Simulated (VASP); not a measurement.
# CoO with r2SCAN + rVV10: from relaxation to properties, part 3 of 9

Wanted: the relaxed cell of CoO and its properties. The start is a cell from a database of measured crystal structures.

VASP 6.6.1, plane waves and PAW; the level of theory is named at each step.

Still holding for the runs below: Oxides and halides of Co are often magnetic insulators, and a metal at this level, without U or exact exchange, may be an artefact.

So far. Step 2 (Magnetic order: ferromagnetic): The run ends ferromagnetic with a largest moment of 2.70 μB, and the mesh shows no gap. Step 3 (Magnetic order: antiferromagnetic, q = (0, 0, 1/2)): The energy lies -1.7 meV an atom from the first pattern. The run ends antiferromagnetic with a largest moment of 2.62 μB, and the mesh shows no gap.

**4. Magnetic order: antiferromagnetic, q = (1/2, 1/2, 1/2)**

Level of this step: r2SCAN with rVV10, spin-polarised from an antiferromagnetic start; plane waves and PAW (Co, O) (VASP).

Next, a pattern with opposite moments, which needs a doubled cell; q is given in the reciprocal vectors of the primitive cell.

File INCAR:

```
SYSTEM = CoO
PREC = Accurate
ENCUT = 520
EDIFF = 1E-06
NELM = 100
ISMEAR = 0
SIGMA = 0.05
LREAL = .FALSE.
ALGO = Normal
METAGGA = R2SCAN
LUSE_VDW = .TRUE.
IVDW_NL = 2
BPARAM = 11.95
CPARAM = 0.0093
LASPH = .TRUE.
NBANDS = 23
ISPIN = 2
MAGMOM = 2 -2 0 0
LMAXMIX = 4
LORBIT = 11
LWAVE = .FALSE.
LCHARG = .FALSE.
KPAR = 4
ISIF = 2
```

File POSCAR:

```
CoO
1.0
    0.0000000000      3.0160000000      0.0000000000
   -3.0160000000      0.0000000000      0.0000000000
    0.0000000000      0.0000000000      4.2144950754
Co O
2 2
Direct
    0.0000000000      0.0000000000      0.0000000000
    0.5000000000      0.5000000000      0.5000000000
    0.0000000000      0.0000000000      0.5000000000
    0.5000000000      0.5000000000      0.0000000000
```

File KPOINTS:

```
Automatic mesh
0
Gamma
7 7 5
0 0 0
```

PAW data sets: Co and O (PBE family, release 64).

Command:

```
mpirun -np 4 vasp_std
```

The log of the run:

```text
[... set-up lines as in an earlier step ...]
 entering main loop
       N       E                     dE             d eps       ncg     rms          rms(c)
Total rVV10 correction in eV:      0.7198899    33.1235526
Total rVV10 correction in eV:      0.7198899    33.1235526
Total rVV10 correction in eV:      0.7198899    33.1235526
Total rVV10 correction in eV:      0.7198899    33.1235526
DAV:   1     0.228159421486E+03    0.22816E+03   -0.14548E+04  2800   0.165E+03
DAV:   2    -0.267163144807E+02   -0.25488E+03   -0.23251E+03  2886   0.357E+02
DAV:   3    -0.518628310236E+02   -0.25147E+02   -0.23975E+02  3327   0.131E+02
DAV:   4    -0.524837716522E+02   -0.62094E+00   -0.61844E+00  3067   0.212E+01
DAV:   5    -0.525064935650E+02   -0.22722E-01   -0.22719E-01  4016   0.368E+00    0.244E+01
Total rVV10 correction in eV:      0.7155610    33.1235510
Total rVV10 correction in eV:      0.7155610    33.1235510
Total rVV10 correction in eV:      0.7155610    33.1235510
Total rVV10 correction in eV:      0.7155610    33.1235510
DAV:   6    -0.428781612523E+02    0.96283E+01   -0.56005E+01  3636   0.116E+02    0.289E+01
Total rVV10 correction in eV:      0.7242768    33.1235508
Total rVV10 correction in eV:      0.7242768    33.1235508
Total rVV10 correction in eV:      0.7242768    33.1235508
Total rVV10 correction in eV:      0.7242768    33.1235508
DAV:   7    -0.411636473623E+02    0.17145E+01   -0.20503E+01  3232   0.829E+01    0.120E+01
Total rVV10 correction in eV:      0.7357120    33.1235510
Total rVV10 correction in eV:      0.7357120    33.1235510
Total rVV10 correction in eV:      0.7357120    33.1235510
Total rVV10 correction in eV:      0.7357120    33.1235510
DAV:   8    -0.414199144740E+02   -0.25627E+00   -0.19546E+00  3242   0.122E+01    0.628E+00
Total rVV10 correction in eV:      0.7467788    33.1235512
Total rVV10 correction in eV:      0.7467788    33.1235512
Total rVV10 correction in eV:      0.7467788    33.1235512
Total rVV10 correction in eV:      0.7467788    33.1235512
DAV:   9    -0.414081090199E+02    0.11805E-01   -0.57380E-01  4294   0.112E+01    0.231E+00
Total rVV10 correction in eV:      0.7419644    33.1235512
Total rVV10 correction in eV:      0.7419644    33.1235512
Total rVV10 correction in eV:      0.7419644    33.1235512
Total rVV10 correction in eV:      0.7419644    33.1235512
DAV:  10    -0.414334568293E+02   -0.25348E-01   -0.13337E-01  3623   0.551E+00    0.126E+00
Total rVV10 correction in eV:      0.7399258    33.1235512
Total rVV10 correction in eV:      0.7399258    33.1235512
Total rVV10 correction in eV:      0.7399258    33.1235512
Total rVV10 correction in eV:      0.7399258    33.1235512
DAV:  11    -0.414306568861E+02    0.27999E-02   -0.45374E-02  4188   0.280E+00    0.627E-01
Total rVV10 correction in eV:      0.7411204    33.1235512
Total rVV10 correction in eV:      0.7411204    33.1235512
Total rVV10 correction in eV:      0.7411204    33.1235512
Total rVV10 correction in eV:      0.7411204    33.1235512
DAV:  12    -0.414330681673E+02   -0.24113E-02   -0.62894E-03  3213   0.827E-01    0.262E-01
Total rVV10 correction in eV:      0.7414748    33.1235512
Total rVV10 correction in eV:      0.7414748    33.1235512
Total rVV10 correction in eV:      0.7414748    33.1235512
Total rVV10 correction in eV:      0.7414748    33.1235512
DAV:  13    -0.414333362842E+02   -0.26812E-03   -0.61128E-04  3323   0.361E-01    0.165E-01
Total rVV10 correction in eV:      0.7420633    33.1235512
Total rVV10 correction in eV:      0.7420633    33.1235512
Total rVV10 correction in eV:      0.7420633    33.1235512
Total rVV10 correction in eV:      0.7420633    33.1235512
DAV:  14    -0.414340273140E+02   -0.69103E-03   -0.59563E-04  3510   0.281E-01    0.714E-02
Total rVV10 correction in eV:      0.7420615    33.1235512
Total rVV10 correction in eV:      0.7420615    33.1235512
Total rVV10 correction in eV:      0.7420615    33.1235512
Total rVV10 correction in eV:      0.7420615    33.1235512
DAV:  15    -0.414341271262E+02   -0.99812E-04   -0.55259E-05  3978   0.818E-02    0.897E-02
Total rVV10 correction in eV:      0.7420648    33.1235512
Total rVV10 correction in eV:      0.7420648    33.1235512
Total rVV10 correction in eV:      0.7420648    33.1235512
Total rVV10 correction in eV:      0.7420648    33.1235512
DAV:  16    -0.414341324454E+02   -0.53192E-05   -0.32468E-06  3017   0.178E-02    0.885E-02
Total rVV10 correction in eV:      0.7421068    33.1235512
Total rVV10 correction in eV:      0.7421068    33.1235512
Total rVV10 correction in eV:      0.7421068    33.1235512
Total rVV10 correction in eV:      0.7421068    33.1235512
DAV:  17    -0.414342009585E+02   -0.68513E-04   -0.25646E-05  3980   0.991E-02    0.677E-02
Total rVV10 correction in eV:      0.7421411    33.1235512
Total rVV10 correction in eV:      0.7421411    33.1235512
Total rVV10 correction in eV:      0.7421411    33.1235512
Total rVV10 correction in eV:      0.7421411    33.1235512
DAV:  18    -0.414343220175E+02   -0.12106E-03   -0.63048E-05  4076   0.168E-01    0.405E-02
Total rVV10 correction in eV:      0.7422035    33.1235512
Total rVV10 correction in eV:      0.7422035    33.1235512
Total rVV10 correction in eV:      0.7422035    33.1235512
Total rVV10 correction in eV:      0.7422035    33.1235512
DAV:  19    -0.414344687133E+02   -0.14670E-03   -0.17897E-04  4071   0.297E-01    0.163E-02
Total rVV10 correction in eV:      0.7422214    33.1235512
Total rVV10 correction in eV:      0.7422214    33.1235512
Total rVV10 correction in eV:      0.7422214    33.1235512
Total rVV10 correction in eV:      0.7422214    33.1235512
DAV:  20    -0.414344616044E+02    0.71089E-05   -0.52606E-05  3164   0.884E-02    0.805E-03
Total rVV10 correction in eV:      0.7422227    33.1235512
Total rVV10 correction in eV:      0.7422227    33.1235512
Total rVV10 correction in eV:      0.7422227    33.1235512
Total rVV10 correction in eV:      0.7422227    33.1235512
DAV:  21    -0.414344721965E+02   -0.10592E-04   -0.19848E-06  2540   0.249E-02    0.421E-03
Total rVV10 correction in eV:      0.7422314    33.1235512
Total rVV10 correction in eV:      0.7422314    33.1235512
Total rVV10 correction in eV:      0.7422314    33.1235512
Total rVV10 correction in eV:      0.7422314    33.1235512
DAV:  22    -0.414344754537E+02   -0.32571E-05   -0.73894E-07  1681   0.106E-02    0.166E-03
Total rVV10 correction in eV:      0.7422378    33.1235512
Total rVV10 correction in eV:      0.7422378    33.1235512
Total rVV10 correction in eV:      0.7422378    33.1235512
Total rVV10 correction in eV:      0.7422378    33.1235512
DAV:  23    -0.414344775689E+02   -0.21152E-05   -0.45449E-07  1870   0.820E-03    0.160E-03
Total rVV10 correction in eV:      0.7422395    33.1235512
Total rVV10 correction in eV:      0.7422395    33.1235512
Total rVV10 correction in eV:      0.7422395    33.1235512
Total rVV10 correction in eV:      0.7422395    33.1235512
DAV:  24    -0.414344784894E+02   -0.92047E-06   -0.25844E-07  1422   0.483E-03
Total rVV10 correction in eV:      0.7422402    33.1235512
Total rVV10 correction in eV:      0.7422402    33.1235512
Total rVV10 correction in eV:      0.7422402    33.1235512
Total rVV10 correction in eV:      0.7422402    33.1235512
Total rVV10 correction in eV:      0.7422391    33.1235512
Total rVV10 correction in eV:      0.7422391    33.1235512
Total rVV10 correction in eV:      0.7422391    33.1235512
Total rVV10 correction in eV:      0.7422391    33.1235512
   1 F= -.41434478E+02 E0= -.41432519E+02  d E =-.391817E-02  mag=    -0.0000
```

Run time: 64 s. Hardware: 4 MPI ranks of Intel Xeon 6975P-C (Granite Rapids), shared host; peak memory 1 GiB; 3.3 min of CPU time.

From OUTCAR (step 4):

```text
  LATTYP: Found a simple tetragonal cell.
 ALAT       =     3.0160000000
 C/A-ratio  =     1.3973790038

The static configuration has the point symmetry D_4h.

 Found     30 irreducible k-points:

   k-points           NKPTS =     30   k-points in BZ     NKDIM =     30   number of bands    NBANDS=     23

   dimension x,y,z NGX =    24 NGY =   24 NGZ =   32
   dimension x,y,z NGXF=    48 NGYF=   48 NGZF=   64

   ENCUT  =  520.0 eV  38.22 Ry    6.18 a.u.   5.61  5.61  7.84*2*pi/ulx,y,z

   NELECT =      30.0000    total number of electrons

 E-fermi :   7.7869

 spin component 1
 k-point     1 :       0.0000    0.0000    0.0000
  band No.  band energies     occupation
    ...
     12       5.3177      1.00000
     13       5.3177      1.00000
     14       7.0447      1.00000
     15       7.2636      1.00000
     16       7.2636      1.00000
     17       8.5531      0.00000
     18       9.6290      0.00000
     19      10.3682      0.00000
     20      14.8157      0.00000
     21      18.9510      0.00000
    ...

 k-point     2 :       0.1429    0.0000    0.0000
  band No.  band energies     occupation
    ...
     12       5.3943      1.00000
     13       5.6870      1.00000
     14       7.2432      1.00000
     15       7.3220      1.00000
     16       7.4345      1.00000
     17       9.0495      0.00000
     18      10.3253      0.00000
     19      10.6877      0.00000
     20      15.4006      0.00000
     21      18.9147      0.00000
    ...

 k-point     3 :       0.2857    0.0000    0.0000
  band No.  band energies     occupation
    ...
     11       5.4468      1.00000
     12       6.0440      1.00000
     13       6.4846      1.00000
     14       7.1933      1.00000
     15       7.4588      1.00000
     16       8.1139      0.00000
     17      10.0459      0.00000
     18      10.5276      0.00000
     19      12.4079      0.00000
     20      16.7576      0.00000
    ...

 k-point     4 :       0.4286    0.0000    0.0000
  band No.  band energies     occupation
    ...
     11       5.5462      1.00000
     12       6.2344      1.00000
     13       7.1485      1.00000
     14       7.2311      1.00000
     15       7.5740      1.00000
     16       8.6470      0.00000
     17      10.5926      0.00000
     18      10.8033      0.00000
     19      14.2570      0.00000
     20      16.0990      0.00000
    ...

  Total       -2.5432349     -2.5432349      1.7362345      0.0000000      0.0000000      0.0000000
  in kB     -106.2891230   -106.2891230     72.5622482      0.0000000      0.0000000      0.0000000
  external PRESSURE =     -46.6719993 kB  Pullay stress =       0.0000000 kB

  energy-cutoff  :      520.00
  volume of cell :       38.34
      direct lattice vectors                 reciprocal lattice vectors
     0.000000000  3.016000000  0.000000000     0.000000000  0.331564987  0.000000000
    -3.016000000  0.000000000  0.000000000    -0.331564987  0.000000000  0.000000000
     0.000000000  0.000000000  4.214495075     0.000000000  0.000000000  0.237276348

 POSITION                                       TOTAL-FORCE (eV/Angst)
 -----------------------------------------------------------------------------------
      0.00000      0.00000      0.00000         0.000000     -0.000000     -0.000000
     -1.50800      1.50800      2.10725         0.000000     -0.000000     -0.000000
      0.00000      0.00000      2.10725         0.000000     -0.000000     -0.000000
     -1.50800      1.50800      0.00000        -0.000000      0.000000      0.000000
 -----------------------------------------------------------------------------------
    total drift:                                0.000000      0.000000     -0.000000

  FREE ENERGIE OF THE ION-ELECTRON SYSTEM (eV)
  ---------------------------------------------------
  free  energy   TOTEN  =       -41.4344784894 eV

  energy  without entropy=      -41.4305603146  energy(sigma->0) =      -41.43251940

 total charge
# of ion       s       p       d       tot
------------------------------------------
    1        0.299   0.371   7.127   7.796
    2        0.299   0.371   7.127   7.796
    3        1.557   3.470   0.000   5.027
    4        1.557   3.470   0.000   5.027
--------------------------------------------------
tot          3.711   7.682  14.253  25.647

 magnetization (x)
# of ion       s       p       d       tot
------------------------------------------
    1        0.030   0.026   2.537   2.593
    2       -0.030  -0.026  -2.537  -2.593
    3       -0.013  -0.151   0.000  -0.164
    4        0.013   0.151   0.000   0.164
--------------------------------------------------
tot          0.000  -0.000   0.000  -0.000

[... 1 part as in an earlier step ...]

[... 6 further parts left out ...]
```

The k-mesh is coarse for a metal. At this level the cell is under a tension of 4.7 GPa, so at these settings it is away from equilibrium.

This step gave:

```yaml
scf_cycles: 24
irreducible_k_points: 30
symmetry_operations: 16
free_energy_toten: -41.43 eV
energy_at_zero_smearing: -41.43 eV
fermi_energy: 7.787 eV
pressure: -4.667 GPa
```

Spin moment in the PAW sphere by atom:

| atom | spin moment in the PAW sphere (μB) |
| --- | --- |
| Co1 | 2.59 |
| Co2 | -2.59 |
| O3 | -0.16 |
| O4 | 0.16 |

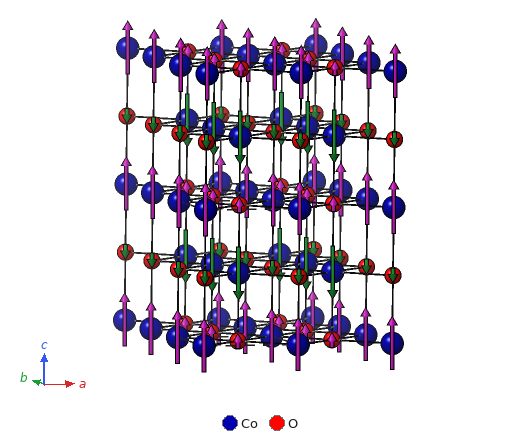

Spin moment in the PAW sphere as arrows, the longest 2.59 μB. Up and down stand for the sign. Arrows give size and sign along the axis of quantisation, drawn up and down the page. Each arrow also spans its atom, so small moments look longer than they are. The two directions have two colours. 2×3×2 cells are drawn. Some periodic images of atoms are drawn too.

The energy lies +10.8 meV an atom from the first pattern. The run ends antiferromagnetic with a largest moment of 2.59 μB, and the mesh shows no gap.

[end of part 3 of 9]

[Lines on the potential files, build, host, timing and source positions are cut from VASP's logs without a mark.]

[Logs are printed without paths, hosts, clocks, repeated set-up lines and the standing remarks that a program may print on its own settings, such as how far it seeks lower states.]

[Hosts, paths, dates, database ids (printed as entryN), source tags and the programs' standing remarks are cut or masked in the printed files.]

[A measured line is paired with the nearest computed mode of its activity, which favours agreement.]

[In band tables of VASP the shares of atoms and orbitals are scaled to a sum of 1 inside the atoms' spheres.]
